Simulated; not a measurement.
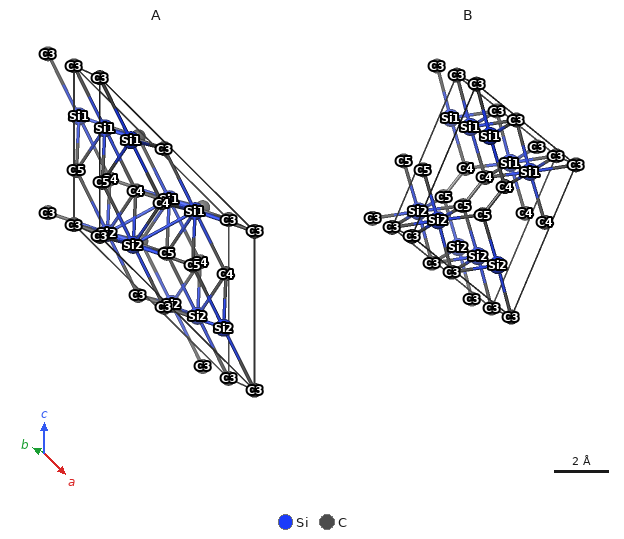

Two geometries of a crystal of Si2C3 (a generated structure, set up in C2/m) (coarse preliminary run), drawn at one scale. One is the start of a relaxation, the other its converged end. The picture is a ball-and-stick view of the conventional cell (2 times the calculation's cell), repeated 1 × 2 × 1 with one cell outlined, seen slightly off an axis. Lengths and directions refer to the drawn axes.

These are results of DFT PBE, scalar-relativistic, plane waves, PAW, not measurements. Settings: plane-wave cutoff 420 eV; k-point mesh 6 × 6 × 6; occupations gaussian; smearing width 0.1 eV; no spin polarisation; cell and atoms relaxed; force threshold 0.04 eV/Å; at most 70 steps.

**Which geometry has the lower energy?**

Structure B is the relaxed one. The energy falls by 2524 meV per atom in 28 accepted moves (30 points after the start). Largest force component: 0.57 eV/Å at the start, 0.0043 eV/Å at the end. The pressure goes from −23.20 to 0.04 GPa. The SCF was repeated twice at an unchanged geometry on a basis and grid sized afresh for the cell, which shifted the energy by 73.5 meV per atom at most. The largest moves relative to the cell, 0.67 Å, are those of C4 and C5. C5 goes roughly along −a. Largest moves by element: C 0.67 Å, Si 0.33 Å. The drawn cell changes as follows: a 8.507 → 5.006 Å (−41.2 %), b 3.805 → 2.890 Å (−24.0 %), c 6.015 → 6.221 Å (+3.4 %), β 135.0° → 105.6°; the volume changes by −37.0 %. Near-neighbour distances that change, for instance: Si1–Si1 4.660 → 2.890 Å, C4–C5 2.690 → 1.349 Å, Si1–Si2 2.690 → 3.967 Å, Si1–Si1 (another image) 3.805 → 2.890 Å. New near contacts form: C4–C5 (2.69 → 1.35 Å). The space group (tolerance 0.01 Å) goes from C2/m (No. 12) to R-3m (No. 166). The run took 3.1 min on 1 thread of Intel(R) Xeon(R) Processor @ 2.70GHz, with other jobs on the host, peak memory 0.43 GiB.
